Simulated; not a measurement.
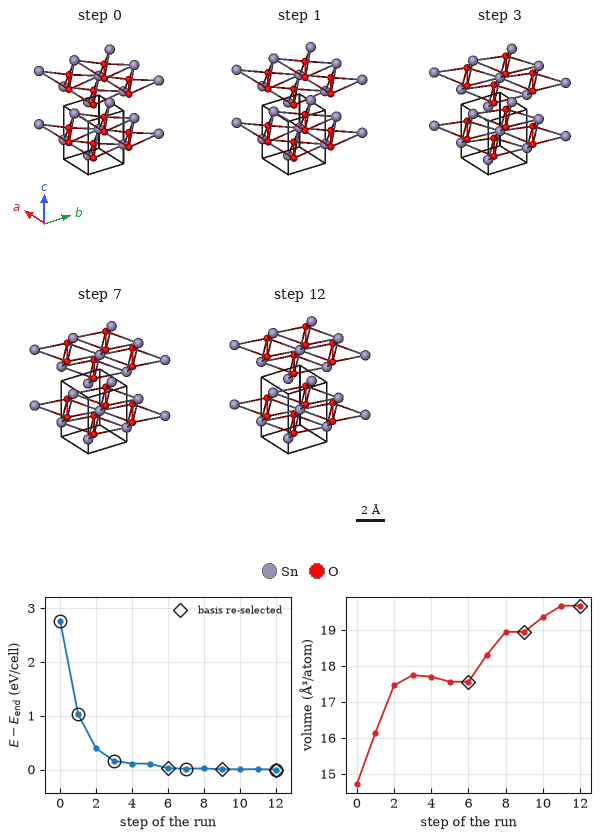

Frames of a relaxation of a crystal of SnO$_{2}$ (a generated structure, set up in P4mm) (coarse preliminary run), marked on the history of the run. The picture is a ball-and-stick view of the cell of the calculation, repeated 2 × 2 × 2 with one cell outlined, seen from a free direction.

These are results of an electronic-structure code, DFT PBE, scalar-relativistic, plane waves, PAW, not measurements. (plane-wave cutoff 420 eV; k-point mesh 6 × 6 × 4; occupations gaussian; smearing width 0.1 eV; no spin polarisation; cell and atoms relaxed; force threshold 0.04 eV/Å; at most 70 steps)

**Describe the path.**

The Sn atom moves most relative to the cell: 0.53 Å along −c. By element the largest moves are Sn 0.53 Å, O 0.34 Å. The volume changes by +33.8 %, with a = b 3.177 → 3.472 Å (+9.3 %), c 4.370 → 4.896 Å (+12.0 %). Near-neighbour distances that change, for instance: O–Sn 2.249 → 2.570 Å, O–O 1.217 → 1.518 Å, O–Sn 2.605 → 2.570 Å. Bond angles that change, for instance: Sn–O–Sn 174.9° → 145.6°, O–Sn–O 174.9° → 145.6°, Sn–O–O 92.6° → 72.8°. The space group (tolerance 0.01 Å) goes from P4mm (No. 99) to P4/mmm (No. 123). Over 9 accepted moves (12 points after the start) the energy falls by 2.770 eV per cell of the calculation. Largest force component: 13 eV/Å at the start, 0.028 eV/Å at the end. Pressure: 43.79 GPa at the start and 0.07 GPa at the end. The SCF was repeated 3 times at an unchanged geometry on a basis and grid sized afresh for the cell, which shifted the energy by 84.1 meV per cell of the calculation at most. Energy changes below include the shifts from bases selected anew. From step 0 to 1: an O atom moves most (0.07 Å), volume +9.8 %, energy −1.740 eV per cell of the calculation. From step 1 to 3: the Sn atom moves most (0.37 Å), volume +9.9 %, energy −0.870 eV per cell of the calculation. From step 3 to 7: the Sn atom moves most (0.10 Å), volume +3.2 %, energy −0.145 eV per cell of the calculation. From step 7 to 12: O atoms move most (0.05 Å), volume +7.4 %, energy −16.0 meV per cell of the calculation.

```tsv
step	E − E(0), meV/atom	largest force component, eV/Å	pressure, GPa	volume, Å³/atom	note
0	0.00	12.8371	43.79	14.708	
1	-579.84	5.4821	15.71	16.145	
2	-792.49	2.4920	2.22	17.457	
3	-869.68	0.6062	-2.08	17.744	
4	-886.28	0.1734	0.07	17.700	
5	-887.56	0.0351	0.11	17.560	
6	-915.61	0.0340	2.09	17.560	same geometry, new basis
7	-918.07	0.0618	0.72	18.316	
8	-916.75	0.0219	-0.02	18.945	
9	-922.12	0.0391	0.05	18.945	same geometry, new basis
10	-921.86	0.0100	0.07	19.356	
11	-921.13	0.0187	0.05	19.673	
12	-923.40	0.0276	0.07	19.673	same geometry, new basis
```

The PBE cell relaxation behind this (3 atoms in its input) took 31 s of wall time on one thread of Arm Neoverse V2, with a peak memory of 0.34 GiB. Launch command: `dft run input.yaml --threads 1 --pin off --max-ram 2048MiB --backend cpu --events-out ev --progress --plain --runs-dir out`. The host was shared with other jobs. The program was a development build.
